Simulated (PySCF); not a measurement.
**C4H9N (SMILES C1CCNC1): density, localisation and related maps**

```json
{"atom": "C", "x (Å)": "-1.0116", "y (Å)": "-0.6359", "z (Å)": "-0.1959"}
{"atom": "C", "x (Å)": "0.4513", "y (Å)": "-1.0867", "z (Å)": "-0.3439"}
{"atom": "C", "x (Å)": "1.2495", "y (Å)": "0.0841", "z (Å)": "0.2285"}
{"atom": "N", "x (Å)": "0.4519", "y (Å)": "1.2218", "z (Å)": "-0.1846"}
{"atom": "C", "x (Å)": "-0.9263", "y (Å)": "0.8693", "z (Å)": "0.1143"}
{"atom": "H", "x (Å)": "-1.5112", "y (Å)": "-1.1653", "z (Å)": "0.6146"}
{"atom": "H", "x (Å)": "-1.5694", "y (Å)": "-0.8182", "z (Å)": "-1.1124"}
{"atom": "H", "x (Å)": "0.7003", "y (Å)": "-1.2114", "z (Å)": "-1.3964"}
{"atom": "H", "x (Å)": "0.6558", "y (Å)": "-2.0200", "z (Å)": "0.1772"}
{"atom": "H", "x (Å)": "2.2552", "y (Å)": "0.1574", "z (Å)": "-0.1886"}
{"atom": "H", "x (Å)": "1.3303", "y (Å)": "-0.0114", "z (Å)": "1.3257"}
{"atom": "H", "x (Å)": "0.7344", "y (Å)": "2.0863", "z (Å)": "0.2639"}
{"atom": "H", "x (Å)": "-1.5960", "y (Å)": "1.4653", "z (Å)": "-0.5090"}
{"atom": "H", "x (Å)": "-1.1890", "y (Å)": "1.0501", "z (Å)": "1.1700"}
```

Geometry: GFN2-xTB, coordinate held.

Method: PBE0/pcSseg-1, SCF density, gas phase, non-relativistic in PySCF 2.14.0.

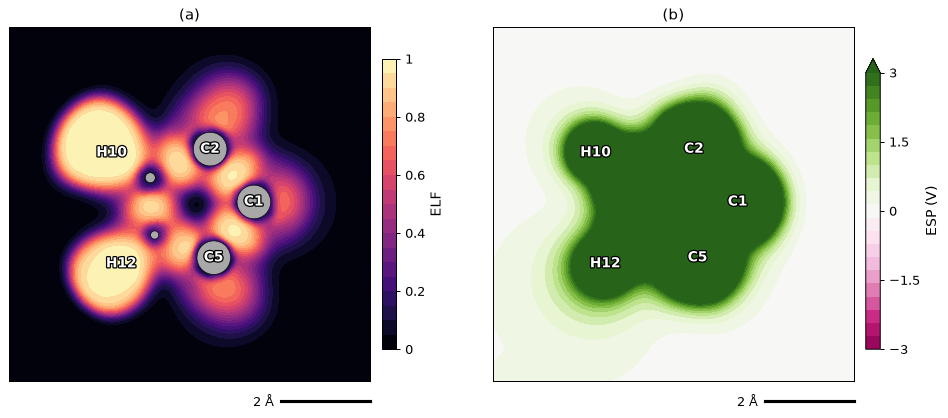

Figure 1. (a) ELF; (b) molecular electrostatic potential on the plane of atoms C2, C1 and C5. Grey discs cover the atomic cores in the ELF map.

> Describe what can be read from this map.

The section cuts through C and H sites.
C–C (1.54 Å): the ELF peaks at about 0.95 between the atoms; a covalent bond.
The potential has no marked negative region in this plane.

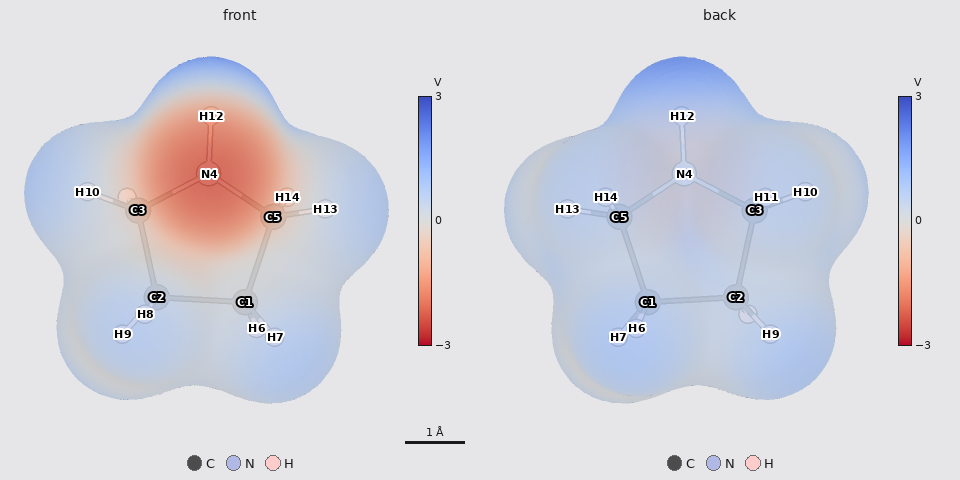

Figure 2. The electrostatic potential painted on the density surface at 0.004 e/bohr³, seen from the front and from behind; the colour scale runs from red (negative) to blue (positive).

> Where is the surface potential most negative and most positive?

The most negative region (about −2.2 V) lies over N4, the most positive (about +1.7 V) over H12. N4 is a likely acceptor of a hydrogen bond.

> What dipole moment does the calculation give?

Its dipole moment is 0.97 D.

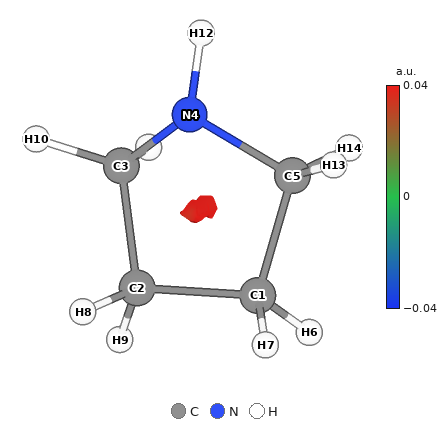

Figure 3. Non-covalent interaction (NCI) plot: the surface where the reduced density gradient is 0.4, for densities under 0.05 a.u., coloured by sign(λ₂)ρ; seen at a tilt.

> What holds or crowds the atoms apart from the covalent bonds?

Inside the ring or cage of C1, C2, C3, N4 and C5: steric crowding (red).

The PBE0/pcSseg-1 NMR shielding run behind this (14 atoms in its input) took 6.8 s on one thread of AMD EPYC 9R45, with a peak memory of 0.61 GiB. The host was shared, so the time is rough.
